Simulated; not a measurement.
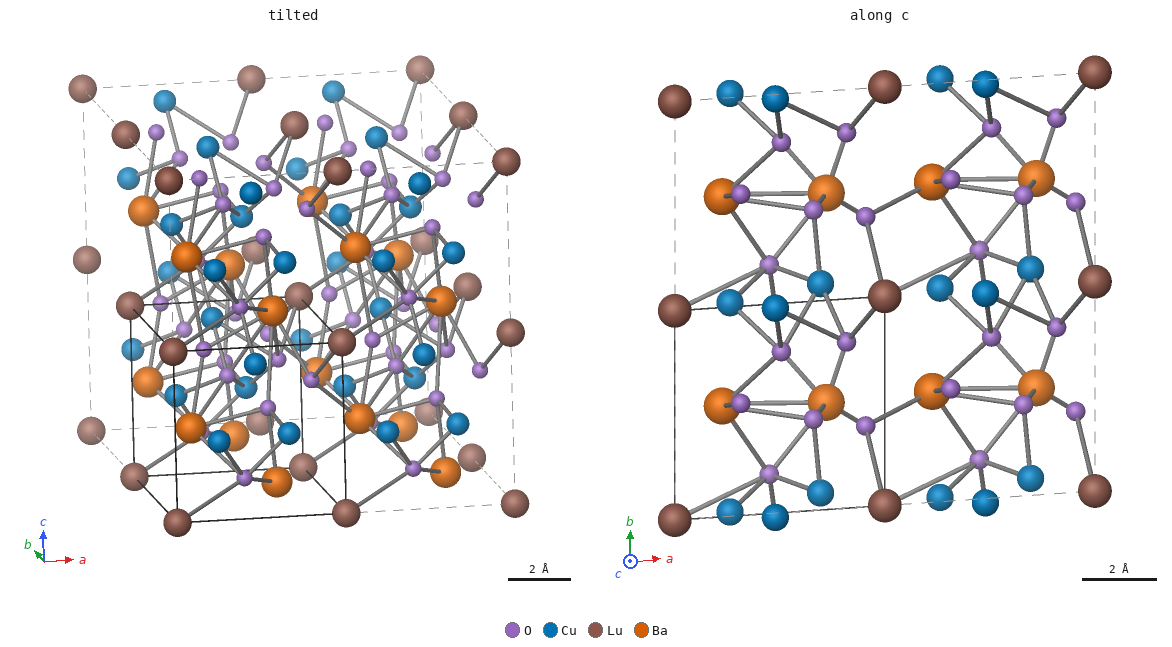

We look at a ball-and-stick model of the crystal slightly off an axis and along the c axis. Shown are 2×2×2 repeats of the simulation cell, one of them outlined in solid lines. Cell: a = 5.730 Å, b = 5.723 Å, c = 5.608 Å, α = 84.13°, β = 91.28°, γ = 86.18°.

Give a description of the structure.

It has the composition Ba2LuCu3O6. Symmetry: P1 (translations only). The atoms show no order inside the cell. Content of the cell: 2 Ba, 1 Lu, 3 Cu, 6 O (Z = 1).

Note that this is a made-up disordered cell, and that it hasn't been relaxed. An electronic-structure calculation with the program was run on it.

At this level of theory the cell isn't at rest (force components up to 3.6 eV/Å), so its distances can differ from those at equilibrium, the more so the softer the solid.

Run time: the run behind this (12 atoms in its input) took 94 s of wall time on 2 threads (processor not recorded). The program was a development build.
